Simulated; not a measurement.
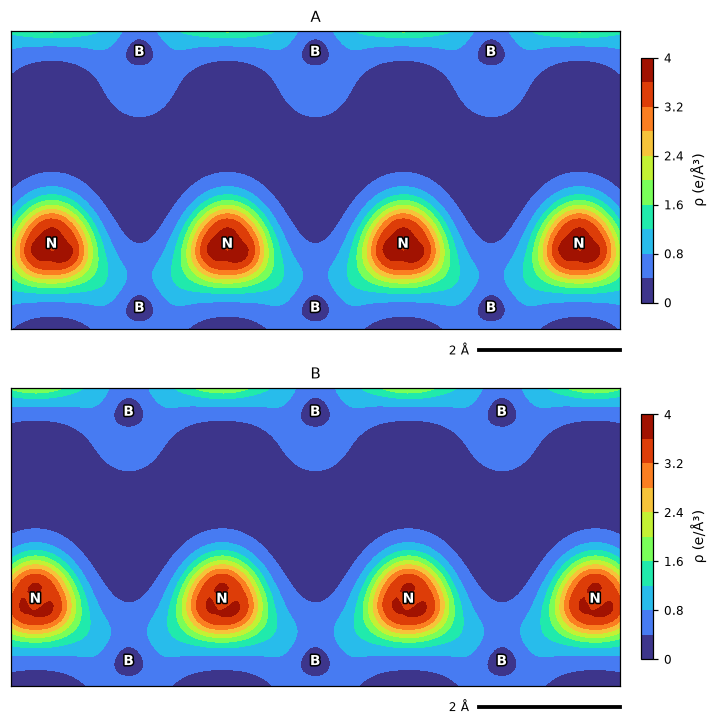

BN. The valence pseudo-density of two cells that differ in size and shape, on the (11̄0) plane of each (indices in the axes of the calculation cell), at one length scale and on one colour scale: B has 6.2 Å³ an atom and A 5.7.

The calculation used an electronic-structure code, DFT, HSE06, plane waves, PAW.

In a PAW calculation such maps are meaningful between the atoms, not at the nuclei.

The larger cell:

```yaml
crystal:
  lattice:
    - [0.00000, 1.87702, 1.77338]
    - [1.87702, 0.00000, 1.77338]
    - [1.87702, 1.87702, 0.00000]
  atoms:
    - { symbol: B, position: [0.00000, 0.00000, 0.00000] }
    - { symbol: N, position: [0.25000, 0.25000, 0.25000] }
```

The smaller cell: a = 2.538 Å, b = 2.538 Å, c = 2.501 Å, α = 60.48°, β = 60.48°, γ = 59.05°.

Q: What changes from the larger cell to the smaller?

A: From the larger cell to the smaller, the shortest B–N contact goes from 1.60 to 1.55 Å, and the density at its midpoint from 1.4 to 1.5 e/Å³; the pressure goes from −26 to 9 GPa; the Kohn–Sham gap goes from 4.8 eV to 5.6 eV.

Run times: of two timed runs behind this (HSE06 single point; inputs of 2 atoms), the shorter needed 11 s of wall time and the longer 31 s, on one NVIDIA H100 GPU, with 2 threads of AMD EPYC 7R13 (Zen 3). The hosts were shared with other jobs. The program was a development build.
